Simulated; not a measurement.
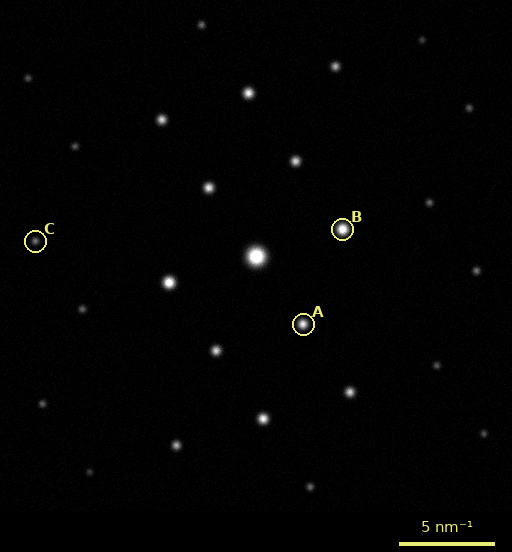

Simulated selected-area electron diffraction pattern (100 kV, kinematic approximation, thin crystal, B = 0.8 Å² for all atoms). The zone axis points towards the electron source and the pattern is seen from the source side.

The sample is Os, space group P6_3/mmc (No. 194), a = 2.74 Å, c = 8.82 Å (hexagonal axes). Structure: the end point of a relaxation with DFT PBE, scalar-relativistic, plane waves, PAW; the starting structure was generated, so it need not be a known form of this composition.

Spot A is indexed 0 -1 1 and spot B 1 -1 -2.

### Give hkl for C.

C = −A − 2B = -2 3 3 (d = 0.858 Å).

### Find the zone axis.

The cross product of A and B is parallel to [311]; every spot obeys hu + kv + lw = 0.

### What are the spacings of A and B and the angle between them?

d(A) = 2.291 Å, d(B) = 2.089 Å, and the angle is 72.4°.

Timing: the PBE cell relaxation behind this (4 atoms in its input) took 19 s of wall time on one thread of AMD EPYC 9R45 (Zen 5), with a peak memory of 0.51 GiB. The host was shared, and the program was a development build.
